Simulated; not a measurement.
# Band-structure calculation of GaAs (part 1 of 2)

System: GaAs (2 atoms in the cell).
Method: DFT, r2SCAN with spin-orbit coupling, plane waves, PAW.

The structure was built on a prototype by a generator. The geometry comes from this level: r2SCAN (a point of a series of strains). It belongs to a series of runs on one base structure; here: epitaxial_111 strain -3.0%. Figures and captions count atoms from 1; the log counts them from 0 in places.

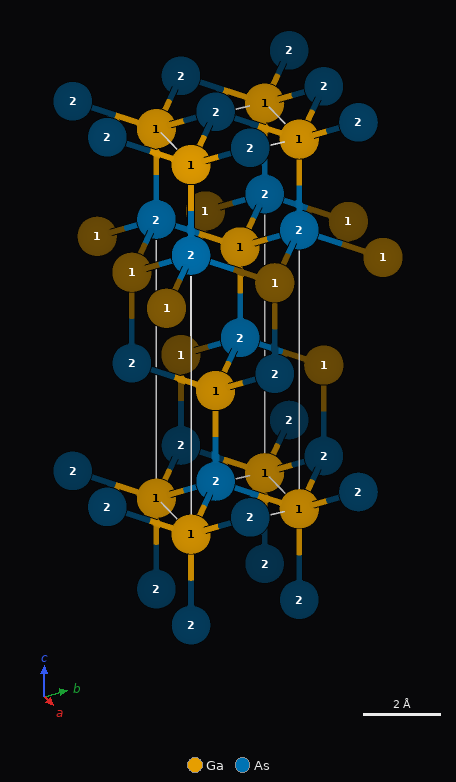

*The structure (ball-and-stick view of the cell 3 times as large as that of the calculation, set on its symmetry axes, seen slightly off an axis; neighbours outside the cell are drawn fainter; atoms are numbered from 1 in the order of the input).*

Key numbers:

```json
{"quantity": "outcome", "value": "converged"}
{"quantity": "space group (tolerance 0.01 Å)", "value": "R3m (160)"}
{"quantity": "electrons treated", "value": "28"}
{"quantity": "free energy", "value": "−8650.2311 eV"}
{"quantity": "Fermi energy", "value": "9.260 eV"}
{"quantity": "gap on the k-point mesh", "value": "1.00 eV"}
{"quantity": "net moment of the cell", "value": "0.00 μB"}
{"quantity": "integrated absolute moment", "value": "0.00 μB"}
{"quantity": "pressure", "value": "3.85 GPa"}
{"quantity": "largest force (length of the vector)", "value": "0.002 eV/Å"}
{"quantity": "hardware", "value": "1 × NVIDIA H100 80GB HBM3, 2 threads of AMD EPYC (Zen 3), 1656 GiB of memory available, shared host"}
{"quantity": "wall time", "value": "24 s (CPU time 24 s)"}
{"quantity": "peak memory", "value": "1.3 GiB"}
```

Input:
```yaml
crystal:
  lattice:
    - [0.0825090147, 2.8306015573, 2.8306015573]
    - [2.8306015573, 0.0825090147, 2.8306015573]
    - [2.8306015573, 2.8306015573, 0.0825090147]
  atoms:
    - { symbol: Ga, position: [0.0020580243, 0.0020580243, 0.0020580243] }
    - { symbol: As, position: [0.2479419757, 0.2479419757, 0.2479419757] }
kpoints:
  mp_grid: { grid: [8, 8, 8] }
  band_path:
    path:
      - [0.0, 0.0, 0.0]
      - [-0.5, -0.5, 0.0]
      - [-0.375, -0.375, 0.25]
      - [-0.375, 0.0, 0.375]
      - [0.0, 0.0, 0.5]
      - [-0.5, -0.25, 0.25]
    npoints: 1
hamiltonian:
  xc: r2scan
scf:
  occupations: { method: fermi_dirac, width: 0.02 }
  n_extra_bands: 8
magnetization:
  noncollinear: true
  spin_orbit: true
output:
  forces: true
  stress: true
  eigenvalues: true
  write_density: true
  write_potential: true
  elf: true
  volumetric_format: npy
```

Output:
```
scf.n_extra_bands = 8 over 28 filled bands (N_el = 28.0): the run solves 36 bands
Engine: dft, x86_64-unknown-linux-gnu
Pseudopotentials: kind: paw_fr
Pseudopotential: Ga, paw_fr, valence charge 13, recommended cutoff 500 eV (meta_gga), Ga.paw#standard-fr
Pseudopotential: As, paw_fr, valence charge 15, recommended cutoff 500 eV (meta_gga), As.paw#standard-fr
Functional definition: r2SCAN
  parameter k0 = 0.174
  parameter k1 = 0.065
  parameter a1 = 4.9479
  exchange = r2scan_x(k0 = k0, k1 = k1, a1 = a1)
  correlation = r2scan_c
non-collinear run that drives no moment, with spin-orbit: no starting moment large enough to seed its density (crystal.atoms[].spin), no starting occupations that ask for one, no magnetisation constraint and no magnetic field, so the semilocal B_xc is pinned to zero
Crystal: 2 atoms, lattice volume = 43.377 Å³
Basis set: ecut = 500 eV, 1111 PW (Γ), exchange–correlation on 120×120×120 points (64 copies of the dense FFT grid, shifted against one another)
Bands: 36, of which v1, the nominal top of the filled ones, is band 28 counted from 1 (27 counted from 0)
Symmetry: 6 space group operations + 6 with time reversal
Magnetic group: BNS 160.66 (UNI 1296), of the structure as read, at distance tolerance 3.5e-5 Å
k-points: 65 of 512 (time reversal used)
Projection manifold: j_resolved (fully-relativistic pseudo-atomic orbitals)
Non-local potential: Ga, projectors of the file, l = 0: 2, l = 1: 4, l = 2: 6, l = 3: 2
Non-local potential: As, projectors of the file, l = 0: 2, l = 1: 4, l = 2: 6, l = 3: 2
PAW form: soft (Blöchl's): semilocal exchange-correlation on the pseudo side does not see the compensation charge
PAW frozen core: Ga, regenerated for the run's functional (the file was generated under x = pbe(κ = 0.804, μ = 0.2195149727645171), c = pbe(β = 0.06672455060314922))
PAW frozen core: As, regenerated for the run's functional (the file was generated under x = pbe(κ = 0.804, μ = 0.2195149727645171), c = pbe(β = 0.06672455060314922))
PAW one-centre angular grid: Ga, 590 points (default); XC on 224 Gauss nodes
PAW one-centre angular grid: As, 590 points (default); XC on 257 of its mesh's 2695 points in the sphere
Initial density: superposition of atomic densities (chi_scale 0.1, normalization cell, long waves kept (reshape's long-wave potential 0.00 eV rms))
Initial wavefunctions: pseudopotential atomic-orbital guess
Functional: x = r2scan, c = r2scan; τ floored in thin density (d = 2e-4 eV/Å³)
iter 1 solved again at ethr=1.76e-3 eV; its pass at ethr=3.10e-3 eV (dr2=4.94e-1 eV) is discarded
SCF iter   1: F=—  HF=-8650.207310 eV  |F-HF|=—  |Δ(HF+E_count)|=         —  Δρ=4.33e-2  dr2=4.95e-1  dr2_τ=1.58e-3  dr2_m=0.00e0 (ungated)  ethr=1.76e-3  |M|=0.00e0 ∫|m|=0.00e0 μB  |m|>n=0.0e0 m-floor=0.0e0 τ_xc=0.0e0  β_m=0.30  ⟨swp⟩=1.1  Hψ=13961  notcnv=0
preconditioner: auto → none  [insulator: Δε(μ)=0.825 eV  Ē_g=16.807 eV  σ=0.020 eV  W_gap=1.00  n_scr=14 (ndim 8)  ℏωp=23.9 eV  f_vac=0.000  D(μ)=0.00/eV (n_scr^D=0)  ε∞_Penn≈3.0]
SCF iter   2: F=—  HF=-8650.216225 eV  |F-HF|=—  |Δ(HF+E_count)|=   8.92e-3  Δρ=2.88e-2  dr2=2.11e-1  dr2_τ=3.44e-4  dr2_m=0.00e0 (ungated)  ethr=1.76e-3  |M|=0.00e0 ∫|m|=0.00e0 μB  |m|>n=0.0e0 m-floor=0.0e0 τ_xc=0.0e0  β_m=0.57  ⟨swp⟩=2.0  Hψ=2863  notcnv=0
SCF iter   3: F=—  HF=-8650.233387 eV  |F-HF|=—  |Δ(HF+E_count)|=   1.72e-2  Δρ=5.50e-3  dr2=7.28e-3  dr2_τ=3.98e-5  dr2_m=0.00e0 (ungated)  ethr=7.52e-4  |M|=0.00e0 ∫|m|=0.00e0 μB  |m|>n=0.0e0 m-floor=0.0e0 τ_xc=0.0e0  β_m=0.52  ⟨swp⟩=3.0  Hψ=3426  notcnv=0
SCF iter   4: F=—  HF=-8650.230967 eV  |F-HF|=—  |Δ(HF+E_count)|=   2.42e-3  Δρ=9.75e-4  dr2=1.79e-4  dr2_τ=1.51e-6  dr2_m=0.00e0 (ungated)  ethr=2.60e-5  |M|=0.00e0 ∫|m|=0.00e0 μB  |m|>n=0.0e0 m-floor=0.0e0 τ_xc=0.0e0  β_m=0.56  ⟨swp⟩=2.6  Hψ=4214  notcnv=0  defer=12
SCF iter   5: F=—  HF=-8650.230977 eV  |F-HF|=—  |Δ(HF+E_count)|=   1.04e-5  Δρ=3.31e-4  dr2=1.84e-5  dr2_τ=1.46e-7  dr2_m=0.00e0 (ungated)  ethr=6.40e-7  |M|=0.00e0 ∫|m|=0.00e0 μB  |m|>n=0.0e0 m-floor=0.0e0 τ_xc=0.0e0  β_m=0.61  ⟨swp⟩=2.0  Hψ=4106  notcnv=0  defer=12
SCF iter   6: F=—  HF=-8650.231070 eV  |F-HF|=—  |Δ(HF+E_count)|=   9.31e-5  Δρ=7.01e-5  dr2=9.02e-7  dr2_τ=7.35e-9  dr2_m=0.00e0 (ungated)  ethr=6.57e-8  |M|=0.00e0 ∫|m|=0.00e0 μB  |m|>n=0.0e0 m-floor=0.0e0 τ_xc=0.0e0  β_m=0.68  ⟨swp⟩=2.7  Hψ=4110  notcnv=0  defer=12
SCF iter   7: F=-8650.231071 eV  HF=-8650.231071 eV  |F-HF|=1.64e-8  |Δ(HF+E_count)|=   9.47e-7  Δρ=1.27e-5  dr2=3.68e-8  dr2_τ=5.11e-10  dr2_m=0.00e0 (ungated)  ethr=3.57e-10  |M|=0.00e0 ∫|m|=0.00e0 μB  |m|>n=0.0e0 m-floor=0.0e0 τ_xc=0.0e0  ⟨swp⟩=10.1  Hψ=19260  notcnv=0
SCF 1 converged in 7 iterations: F = -8650.231071 eV  dr2 = 3.68e-8
  greatest PAW one-centre occupation: 0.999 electrons in one spin orbital (limit 2), on the As atom at site 1 (counted from 0), in its partial waves of l = 2
```

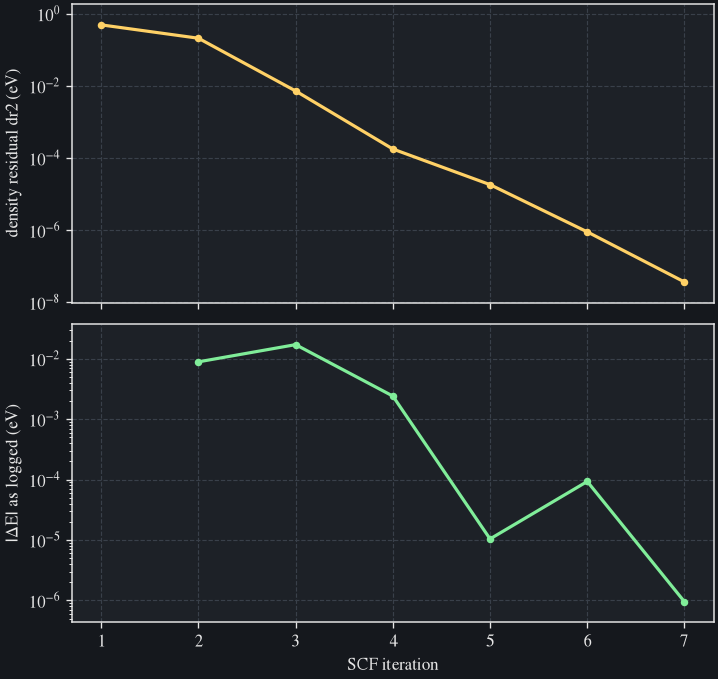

*Convergence of the self-consistent field: density residual dr2 and size of the energy change against the SCF iteration.*

The residual falls at every step.

```
NSCF: frozen V_eff on 6 k-points
SCF converged after 7 iterations
Magnetization: |M| = 0.0000 μB,  M = (+0.0000, +0.0000, +0.0000) μB
Absolute magnetization: 0.0000 μB (∫|m|)
  site 0: m = (+0.0000, +0.0000, +0.0000) μB, |m| = 0.0000 μB  (R = 0.99 Å)
  site 1: m = (+0.0000, +0.0000, +0.0000) μB, |m| = 0.0000 μB  (R = 0.99 Å)
Free energy (F): -8650.231071 eV
Harris-Foulkes:  -8650.231071 eV  (|F-HF|=1.64e-8)
Internal energy: -8650.231071 eV  (E = F + TS)
E sigma→0 (E₀):  -8650.231071 eV
Fermi energy:    9.259877 eV
--- Per-component energies (eV) ---
  E_band       = -317.384722
  E_kinetic    = 219.873493
  E_local      = -3859.079786  (includes V_loc(G=0)·N_el)
  E_nonlocal   = -242.614541
  E_hartree    = 1953.614287
  E_xc         = -137.321426
  E_vxc        = -144.897227  (∫ρ·V_xc dr)
  E_paw        = -3846.674787  (= ΣΔE_a)
  E_vpaw       = -205.438847  (= ΣTr[D̂ρ^β])
  E_aug_tail   = -0.000047  (compensation charges beyond the density's cutoff)
  E_vtau       = 7.543148  (kinetic-family band-sum trace: ∫τ·v_τ [+ j·A + Jᵃ·Aᵃ] dr)
  E_ewald      = -2735.947812
  E_core_change = -2.080453  (= ΣΔE_core)
  E_smearing   = -0.000000  (= −TS)
  E_closure    = 0.000000  (closes the sum)
  Σ components = -8650.231071   (vs F -8650.231071, Δ=0.00e0)
--- Forces (eV/Å), atoms counted from 1 ---
  atom   1  Ga    -0.00141845    -0.00141845    -0.00141845
  atom   2  As     0.00141131     0.00141131     0.00141131
  max |Σ_I F_I| component: 7.15e-6 eV/Å
--- Stress (GPa, compression-positive) ---
        3.848495      -1.947482      -1.947482
       -1.947482       3.848495      -1.947482
       -1.947482      -1.947482       3.848495
  P = ⅓ Tr σ = 3.8485 GPa (38.485 kbar)
--- Band table (eV; the first three rows and the last of 65) ---
  k-point 0: bands = ["-27.7574", "-27.7574", "-27.7494", "-27.7494", "-27.0324", "-27.0324", "-27.0233", "-27.0233", "-27.0179", "-27.0179", "-7.0364", "-7.0364", "-7.0360", "-7.0360", "-6.6171", "-6.6171", "-6.5493", "-6.5493", "-6.5484", "-6.5484", "-5.0072", "-5.0072", "8.1574", "8.1574", "8.5971", "8.5971", "8.7593", "8.7593", "9.7615", "9.7615", "12.3362", "12.3362", "12.6986", "12.6986", "12.8036", "12.8036"]
  k-point 1: bands = ["-27.7573", "-27.7573", "-27.7493", "-27.7493", "-27.0323", "-27.0322", "-27.0233", "-27.0233", "-27.0178", "-27.0178", "-7.0432", "-7.0408", "-7.0381", "-7.0318", "-6.6229", "-6.6196", "-6.5557", "-6.5552", "-6.5488", "-6.5419", "-4.7961", "-4.7961", "6.6808", "6.6945", "7.9875", "8.0134", "8.3963", "8.3976", "10.5482", "10.5522", "12.7176", "12.7434", "13.1199", "13.1263", "13.3618", "13.3729"]
  k-point 2: bands = ["-27.7572", "-27.7571", "-27.7490", "-27.7490", "-27.0319", "-27.0319", "-27.0232", "-27.0232", "-27.0174", "-27.0173", "-7.0577", "-7.0546", "-7.0369", "-7.0279", "-6.6298", "-6.6254", "-6.5674", "-6.5663", "-6.5421", "-6.5323", "-4.2093", "-4.2091", "4.3103", "4.3141", "7.5157", "7.5259", "7.8747", "7.8761", "10.3379", "10.3419", "13.2947", "13.2988", "13.6157", "13.6165", "15.2701", "15.2712"]
  k-point 64: bands = ["-27.7566", "-27.7566", "-27.7492", "-27.7492", "-27.0314", "-27.0314", "-27.0223", "-27.0223", "-27.0181", "-27.0181", "-7.0663", "-7.0663", "-7.0301", "-7.0301", "-6.6282", "-6.6282", "-6.5737", "-6.5737", "-6.5296", "-6.5296", "-3.2032", "-3.2032", "1.3641", "1.3641", "7.3934", "7.3934", "7.6033", "7.6033", "10.4925", "10.4925", "13.7047", "13.7047", "13.7863", "13.7863", "17.1168", "17.1168"]
```
